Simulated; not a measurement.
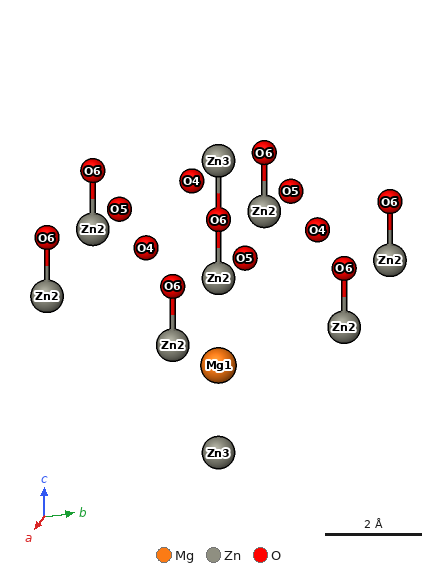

Crystalline MgZn$_{2}$O$_{3}$ (a generated structure, set up in P6/mmm) (coarse preliminary run), before the relaxation. The picture is a ball-and-stick view of the atoms within 4.2 Å of the atom that moves most (axes of the cell of the calculation), seen from a free direction.

These are results of DFT PBE, scalar-relativistic, plane waves, PAW, not measurements.

The input:
```yaml
crystal:
  lattice:
    - [3.73011027, 0.0, 0.0]
    - [-1.86505513, 3.23037025, 0.0]
    - [0.0, 0.0, 6.65781651]
  atoms:
    - { symbol: Mg, position: [0.0, 0.0, 0.5] }
    - { symbol: Zn, position: [0.0, 0.0, 0.79864349] }
    - { symbol: Zn, position: [0.0, 0.0, 0.20135651] }
    - { symbol: O, position: [0.33333333, 0.66666667, 0.0], spin: 1.0 }
    - { symbol: O, position: [0.66666667, 0.33333333, 0.0], spin: 1.0 }
    - { symbol: O, position: [0.0, 0.0, 0.0], spin: 1.0 }
basis:
  ecutwfc: 420
kpoints:
  mp_grid: { grid: [6, 6, 4] }
hamiltonian:
  xc: pbe
scf:
  occupations: { method: gaussian, width: 0.1 }
  lower_state_search: "off"
output:
  forces: true
  stress: true
  eigenvalues: true
  populations: true
magnetization:
  spin_polarized: true
relax:
  adjacent_minimum: "off"
  f_tol: 0.04
  max_steps: 70
  cell: { stress_tol: 0.4 }
```

Run as
```bash
dft run input.yaml --threads 1 --pin off --max-ram 2560MiB --backend cpu --events-out ev --progress --plain --runs-dir out
```

Question: Where does the relaxation end?

Answer: Over 11 accepted moves (14 points after the start) the energy falls by 2360 meV per atom. Largest force component: 28 eV/Å at the start, 0.0033 eV/Å at the end. The pressure goes from 91.64 to 0.01 GPa. At 3 points the geometry stayed and the basis and grid were re-selected for the new cell (energy shift of 111 meV per atom at most each time). The largest moves relative to the cell, 0.075 Å, are those of Zn2 and Zn3. Zn2 goes along −c. Mg and O stay in place. Cell: a = b 3.730 → 3.816 Å (+2.3 %), c 6.658 → 8.791 Å (+32.0 %). Volume +38.2 %. Near-neighbour distances that change, for instance: Mg1–Zn2 1.988 → 2.550 Å, Zn2–O6 1.341 → 1.846 Å. The space group stays P6/mmm (No. 191).

Step by step:

```csv
step,"E − E(0), meV/atom","largest force component, eV/Å","pressure, GPa","volume, Å³/atom",note
0,0.00,28.0097,91.64,13.371,
1,-1177.13,10.5686,52.96,14.182,
2,-1700.03,4.7714,32.76,14.958,
3,-2001.95,1.7019,18.30,15.748,
4,-2152.55,0.4538,8.10,16.477,
5,-2204.08,0.0776,0.93,16.963,
6,-2206.56,0.0367,-0.11,16.929,
7,-2317.50,0.1173,6.17,16.929,"same geometry, new basis"
8,-2347.79,0.2876,2.24,17.746,
9,-2349.27,0.2421,-0.75,18.734,
10,-2353.68,0.0345,0.05,18.485,
11,-2353.91,0.0023,0.00,18.455,
12,-2360.13,0.0020,0.13,18.455,"same geometry, new basis"
13,-2360.12,0.0032,0.00,18.474,
14,-2360.21,0.0033,0.01,18.474,"same geometry, new basis"
```

The structure at the end:

```
Mg Zn O
1.0
     3.81558    0.00000    0.00000
    -1.90779    3.30439    0.00000
     0.00000    0.00000    8.79131
Mg Zn O
1 2 3
Direct
  0.00000 0.00000 0.50000
  0.00000 0.00000 0.79008
  0.00000 0.00000 0.20992
  0.33333 0.66667 0.00000
  0.66667 0.33333 0.00000
  0.00000 0.00000 0.00000
```

After the run, drawn alike:

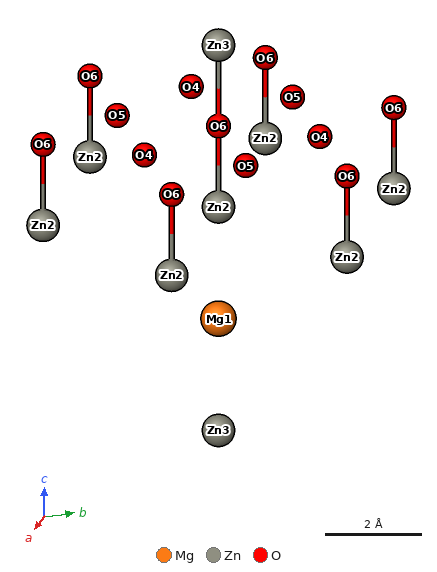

Limits of the set-up: without a dispersion correction the spacing of layers or molecules that only dispersion holds together is unreliable.

Cost: the PBE cell relaxation behind this (6 atoms in its input) took 3.2 min of wall time on one thread of AMD EPYC 7R43 (Zen 3), with a peak memory of 0.48 GiB. The host was shared with other jobs. The program was a development build.
